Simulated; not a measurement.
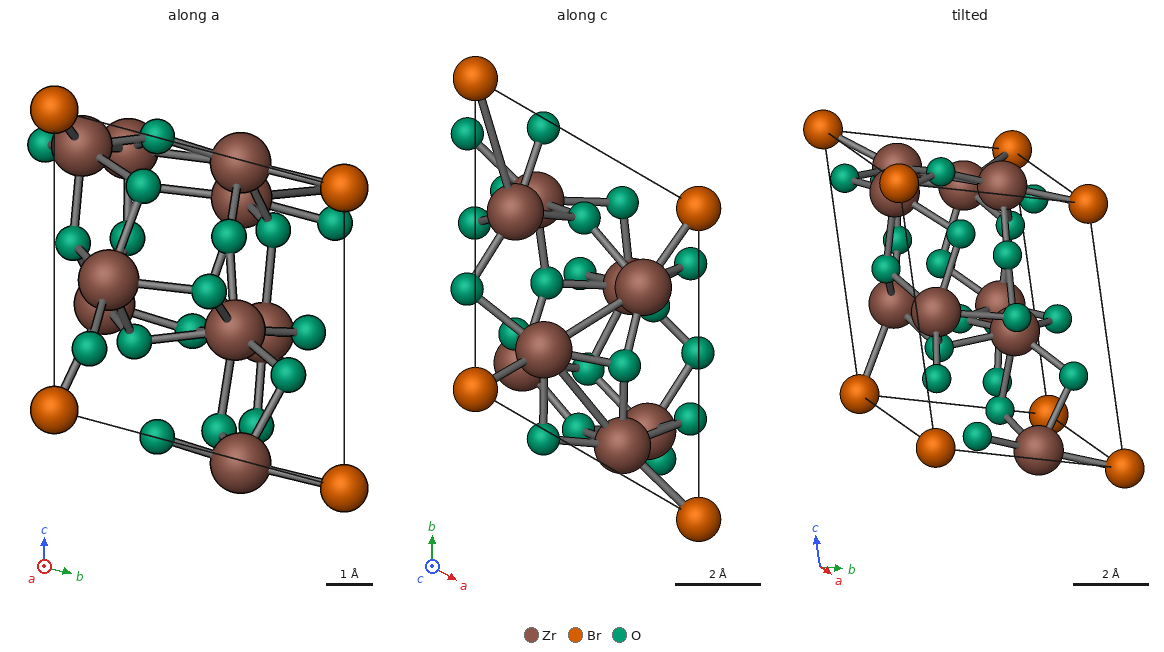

Ball-and-stick representation of a periodic structure, projected along the a axis, along the c axis and slightly off an axis. The parallelepiped is the cell (the run's own, in a reduced setting).

- The compound is Zr8BrO15.
- Symmetry: P1 (translations only).
- The cell comprises 1 formula unit: 8 Zr, 1 Br, 15 O.

The model was built from a structure as deposited in the Crystallography Open Database, repeated into a supercell with a point defect put in. Earlier steps of the study may have refined or changed the cell and positions. It went into a calculation with the program.

At this level of theory the cell isn't at rest (compressed, at 16 GPa), so its distances can differ from those at equilibrium, the more so the softer the solid.

Cost: a run of the calculation behind this (24 atoms in its input) needed 2.7 min of wall time on one thread of Arm Neoverse V2, with a peak memory of 1.3 GiB. The host was shared, and the program was a development build.
